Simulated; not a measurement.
# Geometry relaxation, with input and output: WO2 (part 2 of 2)

The same run, continued: WO2 (P4₂/mnm, 6 atoms in the cell); DFT PBE, scalar-relativistic, plane waves, PAW, spin-polarised; cutoff 420 eV, 4×4×6 k-mesh, Gaussian smearing of 0.1 eV, collinear spins. The structure was built on a prototype by a generator; it need not be a known phase.

Geometry of the input (Å; fractional positions):
```
4.6295  0.0000  0.0000
0.0000  4.6295  0.0000
0.0000  0.0000  3.0555
W  0.0000  0.0000  0.0000
W  0.5000  0.5000  0.5000
O  0.3050  0.3050  0.0000
O  0.6950  0.6950  0.0000
O  0.8050  0.1950  0.5000
O  0.1950  0.8050  0.5000
```

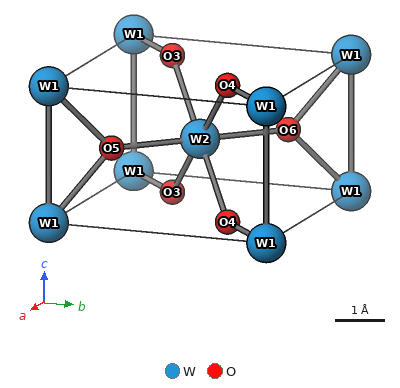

*The geometry at step 2 of the log (ball-and-stick view of the cell of the calculation, seen slightly off an axis; atoms are numbered from 1 in the order of the input).*

What the program printed, continued:
```
Crystal: 6 atoms, lattice volume = 66.590 Å³
Basis set: ecut = 420 eV, 1317 PW (Γ), exchange–correlation on 64×64×48 points (8 copies of the dense FFT grid, shifted against one another)
preconditioner: auto → Kerker (q_TF=auto, 2.618 Å⁻¹)  [metal: Δε(μ)=0.052 eV  Ē_g=11.646 eV  σ=0.100 eV  W_gap=0.28  n_scr=14 (ndim 8)  ℏωp=27.3 eV  f_vac=0.054  D(μ)=1.97/eV (n_scr^D=8)]
spin=Collinear: Kerker preconditioning applied to the charge; magnetization (m = ρ↑ − ρ↓) channel mixes plain (no charge-response kernel on spin).
the starting moments were not kept: the SCF closed with an absolute magnetisation of 5.6e-6 μB, where they sum to 0.16 μB in size (2 sites). That is at most 0.1 of that sum. Measured as dr2_m measures the in/out step, that magnetisation stands 3.7e-12 eV from none, at or under the dr2_threshold of 6.0e-7 eV: it is no larger than a step whose dr2_m would equal this threshold.
SCF 4 converged in 7 iterations: F = -23040.597529 eV  dr2 = 3.08e-7
relax step   4: F+E_penalty+E_count = -23040.59752936 eV  Δ(F+E_penalty+E_count) = -1.883e-2 eV  max|allowed force component| = 3.686e-1 eV/Å  Δτ_max = 0.0416 Å  P = +0.770 GPa  Ω = 66.590 Å³  energy of the carried Pulay correction = -4.896e-3 eV  (7 SCF iters, dr2 threshold 6.00e-7 eV, accepted)
Crystal: 6 atoms, lattice volume = 67.100 Å³
Basis set: ecut = 420 eV, 1333 PW (Γ), exchange–correlation on 64×64×48 points (8 copies of the dense FFT grid, shifted against one another)
preconditioner: auto → none  [insulator: Δε(μ)=0.137 eV  Ē_g=11.596 eV  σ=0.100 eV  W_gap=0.52  n_scr=14 (ndim 8)  ℏωp=27.2 eV  f_vac=0.051  D(μ)=2.44/eV (n_scr^D=14)  ε∞_Penn≈6.5]
the starting moments were not kept: the SCF closed with an absolute magnetisation of 1.2e-5 μB, where they sum to 0.16 μB in size (2 sites). That is at most 0.1 of that sum. Measured as dr2_m measures the in/out step, that magnetisation stands 2.0e-11 eV from none, at or under the dr2_threshold of 6.0e-7 eV: it is no larger than a step whose dr2_m would equal this threshold.
SCF 5 converged in 7 iterations: F = -23040.659023 eV  dr2 = 7.48e-8
relax step   5: F+E_penalty+E_count = -23040.65902268 eV  Δ(F+E_penalty+E_count) = -6.149e-2 eV  max|allowed force component| = 1.226e-2 eV/Å  Δτ_max = 0.0251 Å  P = -0.322 GPa  Ω = 67.100 Å³  energy of the carried Pulay correction = -7.130e-3 eV  (7 SCF iters, dr2 threshold 6.00e-7 eV, accepted)
Crystal: 6 atoms, lattice volume = 67.017 Å³
preconditioner: auto → none  [insulator: Δε(μ)=0.146 eV  Ē_g=11.633 eV  σ=0.100 eV  W_gap=0.53  n_scr=14 (ndim 8)  ℏωp=27.2 eV  f_vac=0.051  D(μ)=2.40/eV (n_scr^D=14)  ε∞_Penn≈6.5]
the starting moments were not kept: the SCF closed with an absolute magnetisation of 1.0e-5 μB, where they sum to 0.16 μB in size (2 sites). That is at most 0.1 of that sum. Measured as dr2_m measures the in/out step, that magnetisation stands 1.3e-11 eV from none, at or under the dr2_threshold of 6.0e-7 eV: it is no larger than a step whose dr2_m would equal this threshold.
SCF 6 converged in 5 iterations: F = -23040.659559 eV  dr2 = 2.62e-7
relax step   6: F+E_penalty+E_count = -23040.65955949 eV  Δ(F+E_penalty+E_count) = -5.368e-4 eV  max|allowed force component| = 1.865e-3 eV/Å  Δτ_max = 0.0011 Å  P = +0.007 GPa  Ω = 67.017 Å³  energy of the carried Pulay correction = -6.766e-3 eV  (5 SCF iters, dr2 threshold 6.00e-7 eV, accepted)
Basis set: ecut = 420 eV, 1333 PW (Γ), exchange–correlation on 72×72×40 points (8 copies of the dense FFT grid, shifted against one another)
Initial wavefunctions: pseudopotential atomic-orbital guess (no wavefunctions were taken with the density)
preconditioner: auto → none  [insulator: Δε(μ)=0.146 eV  Ē_g=11.630 eV  σ=0.100 eV  W_gap=0.54  n_scr=14 (ndim 8)  ℏωp=27.2 eV  f_vac=0.055  D(μ)=2.40/eV (n_scr^D=14)  ε∞_Penn≈6.5]
the starting moments were not kept: the SCF closed with an absolute magnetisation of 1.8e-7 μB, where they sum to 0.16 μB in size (2 sites). That is at most 0.1 of that sum. Measured as dr2_m measures the in/out step, that magnetisation stands 4.4e-15 eV from none, at or under the dr2_threshold of 6.0e-9 eV: it is no larger than a step whose dr2_m would equal this threshold.
SCF 7 converged in 7 iterations: F = -23040.727271 eV  dr2 = 1.11e-10
relax step   7: F+E_penalty+E_count = -23040.72727102 eV  Δ(F+E_penalty+E_count) = -6.771e-2 eV  max|allowed force component| = 3.016e-3 eV/Å  Δτ_max = 0.0000 Å  P = +1.376 GPa  Ω = 67.017 Å³  stress off target by 2.16e0 GPa  SCF on the basis re-selected at this cell (its energy is not comparable with the rows above)  (7 SCF iters)
basis re-selected at this cell: Δ(F+E_penalty+E_count) = -6.771e-2 eV, ΔP = +1.369 GPa vs the last step (what re-selecting the basis moved, of the pressure what is left beyond the Pulay correction that the steps carried, after the strain that the cell walked since its last selection, with what the two solves' SCF thresholds leave and, on support functions, any second-order correction that the steps lacked; it is no measure of the basis error at this ecutwfc). The dense FFT grid was sized anew with the basis: this SCF ran on 36×36×20 points, the steps before it on 32×32×24, so part of this shift can come from that change (see relax.cell in the input reference). This SCF's stress stands 2.16e0 GPa from its target on what of the cell is left free (relax.cell.stress_tol is 5.00e-1 GPa) and its largest allowed force component is 3.02e-3 eV/Å (relax.f_tol is 5.00e-2 eV/Å): not within both, so this SCF does not close the relaxation
Crystal: 6 atoms, lattice volume = 67.282 Å³
preconditioner: auto → none  [insulator: Δε(μ)=0.168 eV  Ē_g=11.575 eV  σ=0.100 eV  W_gap=0.59  n_scr=14 (ndim 8)  ℏωp=27.2 eV  f_vac=0.056  D(μ)=2.33/eV (n_scr^D=10)  ε∞_Penn≈6.5]
the starting moments were not kept: the SCF closed with an absolute magnetisation of 1.0e-5 μB, where they sum to 0.16 μB in size (2 sites). That is at most 0.1 of that sum. Measured as dr2_m measures the in/out step, that magnetisation stands 1.2e-11 eV from none, at or under the dr2_threshold of 6.0e-7 eV: it is no larger than a step whose dr2_m would equal this threshold.
SCF 8 converged in 6 iterations: F = -23040.729201 eV  dr2 = 2.24e-8
relax step   8: F+E_penalty+E_count = -23040.72920108 eV  Δ(F+E_penalty+E_count) = -1.930e-3 eV  max|allowed force component| = 2.972e-3 eV/Å  Δτ_max = 0.0010 Å  P = +0.091 GPa  Ω = 67.282 Å³  energy of the carried Pulay correction = -1.150e-3 eV  (6 SCF iters, dr2 threshold 6.00e-7 eV, accepted)
Basis set: ecut = 420 eV, 1333 PW (Γ), exchange–correlation on 72×72×36 points (8 copies of the dense FFT grid, shifted against one another)
iter 1 solved again at ethr=2.20e-8 eV; its pass at ethr=3.10e-3 eV (dr2=1.14e-5 eV) is discarded
SCF iter   1: F=—  HF=-23040.730175 eV  |F-HF|=—  |Δ(HF+E_count)|=         —  Δρ=2.65e-5 (↑2.65e-5 ↓2.65e-5)  dr2=1.85e-7  dr2_m=1.46e-11  M=-0.000 μB ∫|m|=0.000 μB  β_m=0.65  ethr=2.20e-8  ⟨swp⟩=4.1  Hψ=11762  notcnv=0
preconditioner: auto → none  [insulator: Δε(μ)=0.168 eV  Ē_g=11.582 eV  σ=0.100 eV  W_gap=0.58  n_scr=14 (ndim 8)  ℏωp=27.2 eV  f_vac=0.055  D(μ)=2.32/eV (n_scr^D=10)  ε∞_Penn≈6.5]
SCF iter   2: F=—  HF=-23040.730179 eV  |F-HF|=—  |Δ(HF+E_count)|=   4.23e-6  Δρ=9.76e-6 (↑9.76e-6 ↓9.70e-6)  dr2=6.07e-8  dr2_m=5.89e-12  M=-0.000 μB ∫|m|=0.000 μB  β_m=0.52  ethr=3.56e-10  ⟨swp⟩=2.0  Hψ=2446  notcnv=0
SCF iter   3: F=—  HF=-23040.730179 eV  |F-HF|=—  |Δ(HF+E_count)|=   4.35e-7  Δρ=4.66e-6 (↑4.64e-6 ↓4.66e-6)  dr2=7.40e-9  dr2_m=2.84e-12  M=-0.000 μB ∫|m|=0.000 μB  β_m=0.51  ethr=1.17e-10  ⟨swp⟩=2.0  Hψ=2392  notcnv=0
SCF iter   4: F=-23040.730180 eV  HF=-23040.730180 eV  |F-HF|=1.07e-9  |Δ(HF+E_count)|=   1.37e-7  Δρ=5.43e-7 (↑5.43e-7 ↓5.26e-7)  dr2=1.77e-10  dr2_m=5.68e-13  M=-0.000 μB ∫|m|=0.000 μB  ethr=1.15e-11  ⟨swp⟩=2.8  Hψ=5816  notcnv=0
the starting moments were not kept: the SCF closed with an absolute magnetisation of 2.5e-6 μB, where they sum to 0.16 μB in size (2 sites). That is at most 0.1 of that sum. Measured as dr2_m measures the in/out step, that magnetisation stands 7.9e-13 eV from none, at or under the dr2_threshold of 6.0e-9 eV: it is no larger than a step whose dr2_m would equal this threshold.
SCF 9 converged in 4 iterations: F = -23040.730180 eV  dr2 = 1.77e-10
relax step   9: F+E_penalty+E_count = -23040.73017958 eV  Δ(F+E_penalty+E_count) = -9.785e-4 eV  max|allowed force component| = 2.908e-3 eV/Å  Δτ_max = 0.0000 Å  P = +0.097 GPa  Ω = 67.282 Å³  stress off target by 1.62e-1 GPa  SCF on the basis re-selected at this cell (its energy is not comparable with the rows above)  (4 SCF iters)
basis re-selected at this cell: Δ(F+E_penalty+E_count) = -9.785e-4 eV, ΔP = +0.006 GPa vs the last step (what re-selecting the basis moved, of the pressure what is left beyond the Pulay correction that the steps carried, after the strain that the cell walked since its last selection, with what the two solves' SCF thresholds leave and, on support functions, any second-order correction that the steps lacked; it is no measure of the basis error at this ecutwfc). The dense FFT grid was sized anew with the basis: this SCF ran on 36×36×18 points, the steps before it on 36×36×20, so part of this shift can come from that change (see relax.cell in the input reference). This SCF's stress stands 1.62e-1 GPa from its target on what of the cell is left free (relax.cell.stress_tol is 5.00e-1 GPa) and its largest allowed force component is 2.91e-3 eV/Å (relax.f_tol is 5.00e-2 eV/Å): within both
SCF converged after 4 iterations
Magnetization: -0.0000 μB (26.0000 up, 26.0000 down)
Absolute magnetization: 0.0000 μB (∫|ρ↑−ρ↓|, with the PAW one-centre terms)
Spin contamination: 0.0000 ħ² per cell (⟨S²⟩ above its minimum at these occupations)
Per-site moments (μB) at R_I (Å): [(-4.7677316286675535e-7, 0.81769026868004), (-4.7677316289319765e-7, 0.8176902686800402), (8.918819055457963e-8, 0.81769026868004), (8.918819057326279e-8, 0.8176902686800407), (8.918819061185162e-8, 0.8176902686800402), (8.91881905356182e-8, 0.8176902686800402)]
Free energy (F): -23040.730180 eV
Harris-Foulkes:  -23040.730180 eV  (|F-HF|=1.07e-9)
Internal energy: -23040.718585 eV  (E = F + TS)
E sigma→0 (E₀):  -23040.724382 eV
Entropy (-TS):   -0.011595 eV (-1.932 meV/atom)
Fermi energy:    14.147799 eV
--- Per-component energies (eV) ---
  E_band       = -352.286396
  E_kinetic    = 1600.723640
  E_local      = -3154.589196  (includes V_loc(G=0)·N_el)
  E_nonlocal   = 191.744375
  E_hartree    = 1126.556403
  E_xc         = -826.289638
  E_vxc        = -850.652378  (∫ρ·V_xc dr)
  E_paw        = -17757.215113  (= ΣΔE_a)
  E_vpaw       = -392.635602  (= ΣTr[D̂ρ^β])
  E_aug_tail   = 0.009846  (compensation charges beyond the density's cutoff)
  E_ewald      = -4221.658902
  E_smearing   = -0.011595  (= −TS)
  E_closure    = -0.000000  (closes the sum)
  Σ components = -23040.730180   (vs F -23040.730180, Δ=0.00e0)
--- Forces (eV/Å), atoms counted from 1 ---
  atom   1  W      0.00000000     0.00000000     0.00000000
  atom   2  W     -0.00000000     0.00000000     0.00000000
  atom   3  O      0.00290786     0.00290786     0.00000000
  atom   4  O     -0.00290786    -0.00290786    -0.00000000
  atom   5  O      0.00290786    -0.00290786    -0.00000000
  atom   6  O     -0.00290786     0.00290786     0.00000000
  max |Σ_I F_I| component: 8.67e-19 eV/Å
--- Stress (GPa, compression-positive) ---
        0.161744      -0.000000       0.000000
       -0.000000       0.161744      -0.000000
        0.000000      -0.000000      -0.031739
  P = ⅓ Tr σ = 0.0972 GPa (0.972 kbar)
--- Band table (eV; the first three rows and the last of 48) ---
  k-point 0 ↑: bands = ["-61.3523", "-61.3494", "-25.7897", "-25.7897", "-25.6484", "-25.6484", "-25.0181", "-25.0008", "-7.0770", "-6.1100", "-5.2168", "-5.2168", "4.4867", "5.0104", "5.8929", "8.4252", "8.4252", "8.6263", "8.6263", "10.3524", "10.3703", "10.3703", "11.0099", "11.0245", "11.2263", "11.2543", "13.6538", "15.4840", "15.4840", "17.5065", "17.6755", "17.8938", "19.4341"]
  k-point 1 ↑: bands = ["-61.3329", "-61.3304", "-25.7515", "-25.7515", "-25.6086", "-25.6086", "-25.3146", "-25.3011", "-6.7323", "-5.8775", "-5.3070", "-5.3070", "5.1864", "5.5181", "6.2883", "7.2169", "7.2169", "8.8413", "9.4297", "9.4297", "9.5613", "9.9405", "9.9405", "11.1798", "12.4013", "12.5024", "13.6202", "14.9422", "14.9422", "17.3483", "18.1162", "19.1278", "19.3208"]
  k-point 2 ↑: bands = ["-61.2939", "-61.2924", "-25.8743", "-25.8680", "-25.6784", "-25.6784", "-25.5234", "-25.5234", "-5.9745", "-5.5111", "-5.5111", "-5.4520", "6.2632", "6.4682", "6.5730", "6.5730", "6.9961", "7.4043", "7.7480", "8.3638", "8.3638", "9.8217", "9.8217", "10.4931", "14.0205", "14.5913", "14.5913", "15.4054", "15.4650", "16.4099", "18.7633", "19.5495", "19.5495"]
  k-point 23 ↓: bands = ["-61.2738", "-61.2738", "-26.1379", "-26.1379", "-25.6438", "-25.6438", "-25.4785", "-25.4785", "-5.6694", "-5.6694", "-5.3456", "-5.3456", "6.1996", "6.1996", "6.3853", "6.3853", "7.1374", "7.1374", "7.2127", "7.2127", "9.6800", "9.6800", "10.4704", "10.4704", "13.9090", "13.9090", "14.7145", "14.7145", "18.1877", "18.1877", "19.6602", "19.6602", "20.1598"]
--- Relaxed structure (7 steps of the walk, 7 accepted, 2 SCFs on fresh bases) ---
  F+E_penalty+E_count = -23040.73017958 eV   max|allowed force component| = 2.908e-3 eV/Å   (the final SCF, on the basis selected at the relaxed cell)
  cell:  # Å, volume = 67.2817 Å³
    - [5.003357223171263, 1.797280559639891e-33, 1.1062282132140054e-34]
    - [-8.571645745974862e-34, 5.003357223171263, -1.3272225671186884e-33]
    - [7.300626719873196e-35, -8.759668942983343e-34, 2.687658024447045]
  atoms:
    - { symbol: W, position: [8.743251129954742e-19, 4.996143502831288e-19, 6.700532778535908e-35] }
    - { symbol: W, position: [0.5, 0.5, 0.5] }
    - { symbol: O, position: [0.2801485425007835, 0.2801485425007835, 1.4817887356838729e-34] }
    - { symbol: O, position: [0.7198514574992162, 0.7198514574992162, 3.5303450398182913e-34] }
    - { symbol: O, position: [0.7801485425007837, 0.2198514574992164, 0.5] }
    - { symbol: O, position: [0.2198514574992164, 0.7801485425007837, 0.5] }
--- Löwdin populations: 6 sites ---
  site symbol       q [e]    m [muB]
     0      W     12.6363    -0.0000
     1      W     12.6363    -0.0000
     2      O      6.6280     0.0000
     3      O      6.6280     0.0000
     4      O      6.6280     0.0000
     5      O      6.6280     0.0000
  spilling = 0.004145 (of n_electrons = 52.000000)
```

File populations.tsv:
```
# site	symbol	l	j	q_up	q_dn
# orbitals = lowdin
# n_electrons = 52.000000
# spilling = 0.004145
0	W	0_5S	-	0.986715	0.986715
0	W	0_6S	-	0.234904	0.234904
0	W	1_5P	-	2.993247	2.993247
0	W	2_5D	-	2.103284	2.103285
1	W	0_5S	-	0.986715	0.986715
1	W	0_6S	-	0.234904	0.234904
1	W	1_5P	-	2.993247	2.993247
1	W	2_5D	-	2.103284	2.103285
2	O	0_2S	-	0.864174	0.864174
2	O	1_2P	-	2.449808	2.449808
3	O	0_2S	-	0.864174	0.864174
3	O	1_2P	-	2.449808	2.449808
4	O	0_2S	-	0.864174	0.864174
4	O	1_2P	-	2.449808	2.449808
5	O	0_2S	-	0.864174	0.864174
5	O	1_2P	-	2.449808	2.449808
```

Trajectory as extended XYZ (Å, eV, eV/Å), 9 frames, from step=1 to step=9:
```
6
Lattice="4.6295 0.0000 0.0000 0.0000 4.6295 0.0000 0.0000 0.0000 3.0555" Properties=species:S:1:pos:R:3:forces:R:3 step=1 energy=-23039.06790 pressure_GPa=16.43
W     0.0000    0.0000    0.0000    0.0000   0.0000   0.0000
W     2.3148    2.3148    1.5277    0.0000   0.0000   0.0000
O     1.4120    1.4120    0.0000   -1.3122  -1.3122   0.0000
O     3.2175    3.2175    0.0000    1.3122   1.3122   0.0000
O     3.7267    0.9028    1.5277   -1.3122   1.3122   0.0000
O     0.9028    3.7267    1.5277    1.3122  -1.3122   0.0000
6
Lattice="4.8558 0.0000 0.0000 0.0000 4.8558 0.0000 0.0000 0.0000 2.9255" Properties=species:S:1:pos:R:3:forces:R:3 step=2 energy=-23040.09629 pressure_GPa=-3.36
W     0.0000    0.0000    0.0000    0.0000   0.0000   0.0000
W     2.4279    2.4279    1.4628    0.0000   0.0000   0.0000
O     1.4193    1.4193    0.0000   -0.6756  -0.6756   0.0000
O     3.4365    3.4365    0.0000    0.6756   0.6756   0.0000
O     3.8472    1.0086    1.4628   -0.6756   0.6756   0.0000
O     1.0086    3.8472    1.4628    0.6756  -0.6756   0.0000
6
Lattice="4.9508 0.0000 0.0000 0.0000 4.9508 0.0000 0.0000 0.0000 2.7765" Properties=species:S:1:pos:R:3:forces:R:3 step=3 energy=-23040.57870 pressure_GPa=-3.13
W     0.0000    0.0000    0.0000    0.0000   0.0000   0.0000
W     2.4754    2.4754    1.3882    0.0000   0.0000   0.0000
O     1.4010    1.4010    0.0000   -0.1013  -0.1013   0.0000
O     3.5498    3.5498    0.0000    0.1013   0.1013   0.0000
O     3.8764    1.0744    1.3882   -0.1013   0.1013   0.0000
O     1.0744    3.8764    1.3882    0.1013  -0.1013   0.0000
6
Lattice="5.0238 0.0000 0.0000 0.0000 5.0238 0.0000 0.0000 0.0000 2.6384" Properties=species:S:1:pos:R:3:forces:R:3 step=4 energy=-23040.59753 pressure_GPa=0.77
W     0.0000    0.0000    0.0000    0.0000   0.0000   0.0000
W     2.5119    2.5119    1.3192    0.0000   0.0000   0.0000
O     1.3898    1.3898    0.0000    0.3686   0.3686   0.0000
O     3.6341    3.6341    0.0000   -0.3686  -0.3686   0.0000
O     3.9017    1.1222    1.3192    0.3686  -0.3686   0.0000
O     1.1222    3.9017    1.3192   -0.3686   0.3686   0.0000
6
Lattice="4.9879 0.0000 0.0000 0.0000 4.9879 0.0000 0.0000 0.0000 2.6971" Properties=species:S:1:pos:R:3:forces:R:3 step=5 energy=-23040.65902 pressure_GPa=-0.32
W     0.0000    0.0000    0.0000    0.0000   0.0000   0.0000
W     2.4939    2.4939    1.3485    0.0000   0.0000   0.0000
O     1.3990    1.3990    0.0000   -0.0123  -0.0123   0.0000
O     3.5889    3.5889    0.0000    0.0123   0.0123   0.0000
O     3.8929    1.0950    1.3485   -0.0123   0.0123   0.0000
O     1.0950    3.8929    1.3485    0.0123  -0.0123   0.0000
6
Lattice="4.9878 0.0000 0.0000 0.0000 4.9878 0.0000 0.0000 0.0000 2.6938" Properties=species:S:1:pos:R:3:forces:R:3 step=6 energy=-23040.65956 pressure_GPa=0.01
W     0.0000    0.0000    0.0000    0.0000   0.0000   0.0000
W     2.4939    2.4939    1.3469    0.0000   0.0000   0.0000
O     1.3981    1.3981    0.0000    0.0019   0.0019   0.0000
O     3.5896    3.5896    0.0000   -0.0019  -0.0019   0.0000
O     3.8920    1.0958    1.3469    0.0019  -0.0019   0.0000
O     1.0958    3.8920    1.3469   -0.0019   0.0019   0.0000
6
Lattice="4.9878 0.0000 0.0000 0.0000 4.9878 0.0000 0.0000 0.0000 2.6938" Properties=species:S:1:pos:R:3:forces:R:3 step=7 energy=-23040.72727 pressure_GPa=1.38
W     0.0000    0.0000    0.0000    0.0000   0.0000   0.0000
W     2.4939    2.4939    1.3469    0.0000   0.0000   0.0000
O     1.3981    1.3981    0.0000    0.0030   0.0030   0.0000
O     3.5896    3.5896    0.0000   -0.0030  -0.0030   0.0000
O     3.8920    1.0958    1.3469    0.0030  -0.0030   0.0000
O     1.0958    3.8920    1.3469   -0.0030   0.0030   0.0000
6
Lattice="5.0034 0.0000 0.0000 0.0000 5.0034 0.0000 0.0000 0.0000 2.6877" Properties=species:S:1:pos:R:3:forces:R:3 step=8 energy=-23040.72920 pressure_GPa=0.09
W     0.0000    0.0000    0.0000    0.0000   0.0000   0.0000
W     2.5017    2.5017    1.3438    0.0000   0.0000   0.0000
O     1.4017    1.4017    0.0000    0.0030   0.0030   0.0000
O     3.6017    3.6017    0.0000   -0.0030  -0.0030   0.0000
O     3.9034    1.1000    1.3438    0.0030  -0.0030   0.0000
O     1.1000    3.9034    1.3438   -0.0030   0.0030   0.0000
6
Lattice="5.0034 0.0000 0.0000 0.0000 5.0034 0.0000 0.0000 0.0000 2.6877" Properties=species:S:1:pos:R:3:forces:R:3 step=9 energy=-23040.73018 pressure_GPa=0.10
W     0.0000    0.0000    0.0000    0.0000   0.0000   0.0000
W     2.5017    2.5017    1.3438    0.0000   0.0000   0.0000
O     1.4017    1.4017    0.0000    0.0029   0.0029   0.0000
O     3.6017    3.6017    0.0000   -0.0029  -0.0029   0.0000
O     3.9034    1.1000    1.3438    0.0029  -0.0029   0.0000
O     1.1000    3.9034    1.3438   -0.0029   0.0029   0.0000
```

Key numbers:

| quantity | value |
| --- | --- |
| outcome | converged |
| space group (tolerance 0.01 Å) | P4₂/mnm (136) |
| electrons treated | 52 |
| free energy | −23040.7302 eV |
| Fermi energy | 14.148 eV |
| gap on the k-point mesh | none (metallic) |
| net moment of the cell | 0.00 μB |
| integrated absolute moment | 0.00 μB |
| pressure | 0.10 GPa |
| final volume | 67.28 Å³ |
| largest force (length of the vector) at the end | 0.004 eV/Å |
| final cell | a = 5.003 Å, b = 5.003 Å, c = 2.688 Å, α = 90.00°, β = 90.00°, γ = 90.00° |
| hardware | 1 thread of Intel Xeon (Sapphire Rapids), 32 GiB of memory available, shared host |
| wall time | 49 s |
| peak memory | 0.47 GiB |

Warnings of the run: starting moments were lost or changed. Spin–orbit coupling is left out, which matters for W.
